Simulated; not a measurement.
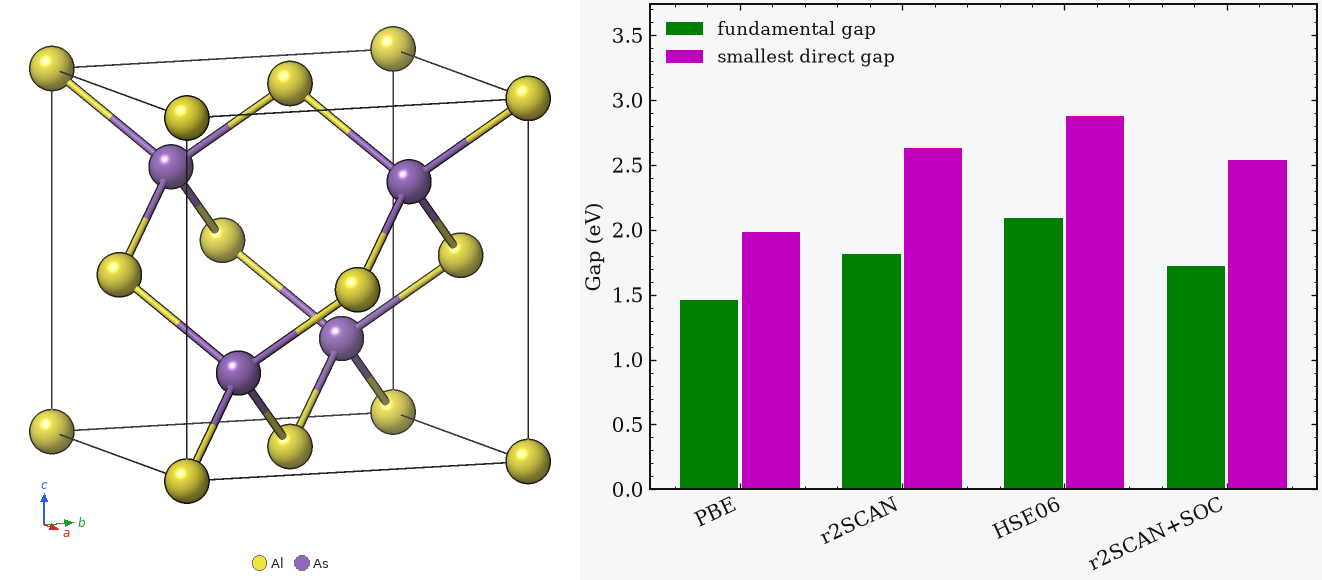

Gaps of AlAs, space group F-43m, 2 atoms in the cell, zincblende type, at several levels of theory on one cell (plane waves and PAW; edges over the mesh and the special points).

> How does the gap depend on the level, and does its kind change?

In rising order: PBE 1.46 eV, r2SCAN+SOC 1.72 eV, r2SCAN 1.81 eV and HSE06 2.09 eV. It is indirect at every level.

Cost: 4 timed runs behind this took 0.93 to 17 s of wall time each, on 2 threads of AMD EPYC 7R13 (Zen 3), plus one NVIDIA H100 GPU for 2 of the runs. Shared hosts; development build.
